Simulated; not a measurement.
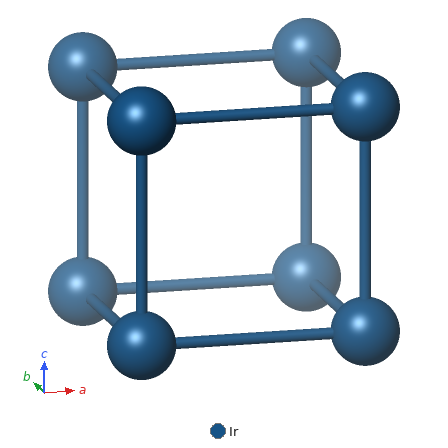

System: Ir, space group Pm-3m (No. 221). The picture shows the conventional cell.

Structure:
```xyz
1
Lattice="2.5718 0.0000 0.0000 0.0000 2.5718 0.0000 0.0000 0.0000 2.5718" Properties=species:S:1:pos:R:3 pbc="T T T"
Ir    0.0000    0.0000    0.0000
```

Input of one of the runs behind the figure:
```
crystal:
  lattice:
    - [2.5370502048, 0.0, 0.0]
    - [0.0, 2.5370502048, 0.0]
    - [0.0, 0.0, 2.5370502048]
  atoms:
    - { symbol: Ir, position: [0.0, 0.0, 0.0], spin: 1.0 }
hamiltonian:
  xc: pbe
  pseudopotentials:
    kind: paw
    paw:
      Ir: "pseudopotentials/Ir.paw"
basis:
  ecutwfc: 420
  fft_grid_basis: typed
kpoints:
  mp_grid: { grid: [20, 20, 20], shift: [0, 0, 0] }
magnetization:
  spin_polarized: true
scf:
  occupations: { method: fermi_dirac, width: 0.05 }
output:
  stress: true
```

Method: plane-wave DFT, scalar-relativistic PAW made under PBE with cores redone for the functional, no dispersion; the given relaxed cell is scaled uniformly, energy at zero smearing counts from the unscaled cell, pressure at the given Fermi-Dirac smearing is positive in compression. Level: PBE, spin-polarised. The state reached is without moments.

wave cutoff 420 eV; smearing width 0.05 eV; k mesh 20×20×20.

V(given) is 17.01 Å³/atom.

Describe the result: the energy change per atom and pressure against V/V(given). The V/V(given) takes the values 0.88, 0.92, 0.96, 1.00, 1.04, 1.08, 1.12.

A third-order Birch–Murnaghan fit gives V0 = 16.98 Å³/atom, B0 = 247 GPa and B′ = 5.0. The energy change per atom is 235 meV at V/V(given) 0.88 and 155 meV at 1.12; the lowest computed point is at V/V(given) 1.00 (0 meV), and no other minimum shows. The pressure falls from 42.57 GPa at V/V(given) 0.88 to −21.15 GPa at 1.12, and changes sign near 1.00.

| V/V(given) | energy change per atom (meV) | pressure (GPa) |
| --- | --- | --- |
| 0.88 | 235 | 42.57 |
| 0.92 | 94 | 24.71 |
| 0.96 | 20 | 10.66 |
| 1.00 | 0 | −0.40 |
| 1.04 | 21 | −9.09 |
| 1.08 | 75 | −15.88 |
| 1.12 | 155 | −21.15 |

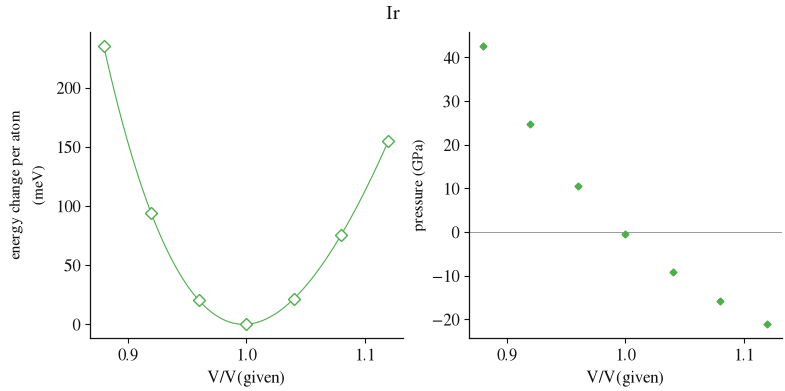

Run times: 7 timed runs behind this (PBE equation of state) took 3.3 to 5.1 s of wall time each (median 4.7 s), on 2 threads of Arm Neoverse V1. Launch command: `dft run input.yaml --threads 2 --pin off --max-ram 6144MiB --backend cpu --events-out ev --progress --plain --runs-dir out`. The hosts were shared with other jobs. The program was a development build.
